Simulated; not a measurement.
System: H, space group Cmcm (No. 63).

Structure:
```yaml
crystal:
  lattice:
    - [1.97448, -3.29542, 0.00000]
    - [1.97448, 3.29542, 0.00000]
    - [0.00000, 0.00000, 5.15546]
  atoms:
    - { symbol: H, position: [0.67077, 0.32923, 0.17719] }
    - { symbol: H, position: [0.32923, 0.67077, 0.67719] }
    - { symbol: H, position: [0.32923, 0.67077, 0.82281] }
    - { symbol: H, position: [0.67077, 0.32923, 0.32281] }
```

Computed with an electronic-structure code: harmonic phonon frequencies at the irreducible points of a q mesh with atoms at rest in the given cell, q in fractions of the reciprocal cell vectors, no long-range term at q = 0, imaginary frequencies are negative, the first points where there are many; plane waves with PAW datasets. Level: PBE, no spin polarisation.

```
      setting            value
  wave cutoff           420 eV
       k mesh            8×8×6
  occupations            fixed
     pressure            0 GPa
phonon method  linear response
       q mesh            2×2×1
```

Describe the result: the phonon frequencies at several wave vectors (in fractions of the reciprocal vectors of the given cell).

Imaginary modes appear at (0 0 0), (0 −0.5 0) and (−0.5 −0.5 0), the softest at 115.6i cm⁻¹, so the structure is dynamically unstable. The highest mode among the wave vectors computed lies at 4316.4 cm⁻¹, at (0 0 0).

```tsv
at	frequency (cm⁻¹)
(0 0 0)	-91.8
(0 0 0)	-89.0
(0 0 0)	0.0
(0 0 0)	0.0
(0 0 0)	0.0
(0 0 0)	82.7
(0 0 0)	88.7
(0 0 0)	119.6
(0 0 0)	129.9
(0 0 0)	134.3
(0 0 0)	4309.8
(0 0 0)	4316.4
(0 -0.5 0)	-115.6
(0 -0.5 0)	-9.0
(0 -0.5 0)	19.9
(0 -0.5 0)	65.0
(0 -0.5 0)	70.9
(0 -0.5 0)	88.4
(0 -0.5 0)	89.7
(0 -0.5 0)	102.9
(0 -0.5 0)	155.5
(0 -0.5 0)	164.8
(0 -0.5 0)	4310.6
(0 -0.5 0)	4312.3
(-0.5 -0.5 0)	-115.6
(-0.5 -0.5 0)	-41.3
(-0.5 -0.5 0)	10.5
(-0.5 -0.5 0)	63.6
(-0.5 -0.5 0)	68.0
(-0.5 -0.5 0)	89.6
(-0.5 -0.5 0)	95.2
(-0.5 -0.5 0)	103.4
(-0.5 -0.5 0)	166.3
(-0.5 -0.5 0)	168.2
(-0.5 -0.5 0)	4310.4
(-0.5 -0.5 0)	4312.2
```

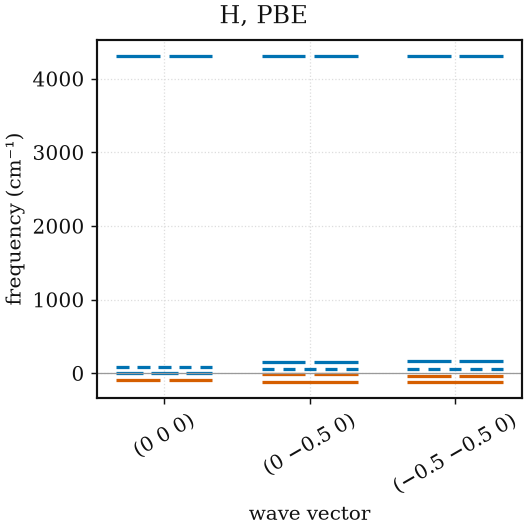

Imaginary frequencies are drawn as negative.

Note: vibrations at or below zero.

Cost: the PBE phonon run behind this needed 83 s on one thread of Intel Xeon at 2.5 GHz (Skylake/Cascade Lake), with a peak memory of 0.55 GiB. Launch command: `dft run input.yaml --threads 1 --pin off --max-ram 2560MiB --backend cpu --events-out ev --progress --plain --runs-dir out`. The host was shared with other jobs. The program was a development build.
